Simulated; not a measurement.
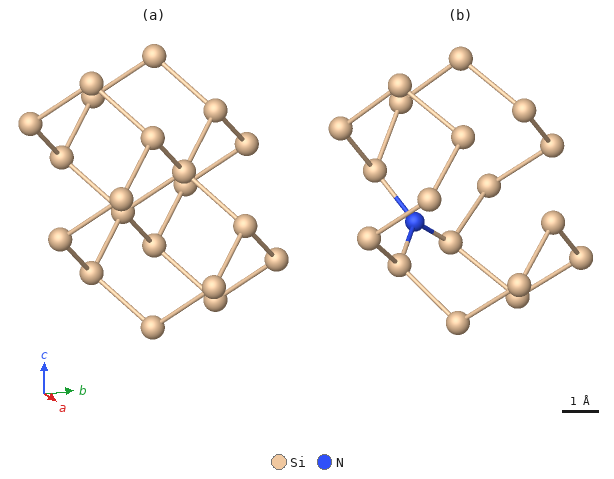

Left: perfect Si. Right: the same region with a pair of point defects, after relaxing the atoms in a supercell of 64 sites. The picture is a ball-and-stick view of the atoms within 4.5 Å of one point, seen slightly off an axis.

Method: DFT, PBEsol, PAW, plane waves. Settings: plane-wave cutoff 420 eV; k-point mesh 1 × 1 × 1; mesh shifted by (0.25, 0.25, 0.25); collinear spin. Fermi-Dirac smearing of 0.01 eV. A uniform background neutralises the charged cell. The axes drawn are those of the host's conventional cell.

> What kind of defect was made?

A silicon atom is replaced by nitrogen and a silicon atom is taken out (a vacancy), the two sites 2.4 Å apart.

The charge state of the cell is +1.

> What does the relaxation do around it?

In the host the Si atom has 4 Si at 2.35 Å; the N atom ends with 3 Si at 1.83 Å. Around the empty Si site the host had 4 Si at 2.35 Å; after relaxation the nearest atoms are 3 Si at 2.32 to 2.33 Å. Of the host's atoms, a silicon atom moves furthest from its site, by 0.41 Å. The N atom itself moves about 0.58 Å from where it was put, the exact value depending on how a shift of the host is counted. The cell ends without a net magnetic moment.

Limits of the set-up: the cell is charged, on a uniform background, and energies carry no finite-size correction.

Timing: the PBEsol relaxation behind this (63 atoms in its input) took 2.1 min on 7 threads of Arm Neoverse V2. The machine was shared, so the time is rough. The program was a development build.
